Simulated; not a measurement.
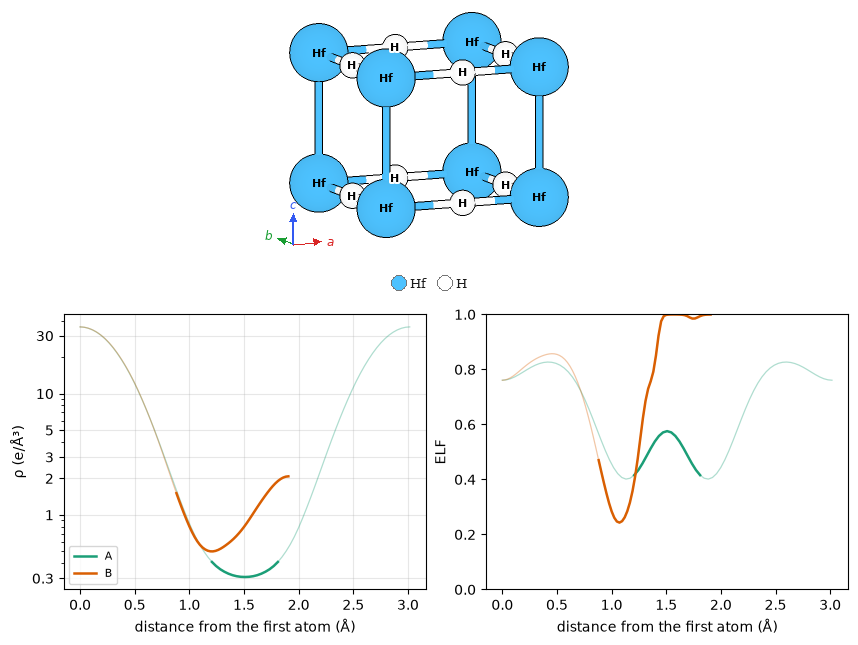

HfH2. Valence electron density and ELF along straight lines between neighbouring atoms. Thin, pale parts lie inside the atomic spheres. The structure is drawn too.

Space group Cmmm; a structure generated by program, which may or may not match a known phase.

All numbers below come from DFT PBE, scalar-relativistic, plane waves, PAW.

In a PAW calculation such maps are meaningful between the atoms, not at the nuclei.

```
CELL_PARAMETERS angstrom
2.69240 -2.69800 0.00000
2.69240 2.69800 0.00000
0.00000 0.00000 3.01647
ATOMIC_POSITIONS crystal
Hf 0.00000 0.00000 0.00000
H 0.00000 0.50000 0.00000
H 0.50000 0.00000 0.00000
```

Which curve belongs to which contact (Hf–H and Hf–Hf)? The first atom named is at distance zero.

Curve A: Hf–Hf (3.02 Å): ρ at the midpoint is about 0.31 e/Å³; the ELF reaches about 0.60 near the midpoint. Curve B: Hf–H (1.91 Å): the density is about 1 e/Å³ at the midpoint; the ELF climbs to about 1 towards the hydrogen.

Timing: the PBE cell relaxation behind this (3 atoms in its input) took 2 min of wall time on one thread of Arm Neoverse V2, with a peak memory of 0.54 GiB. The host was shared with other jobs. The program was a development build.
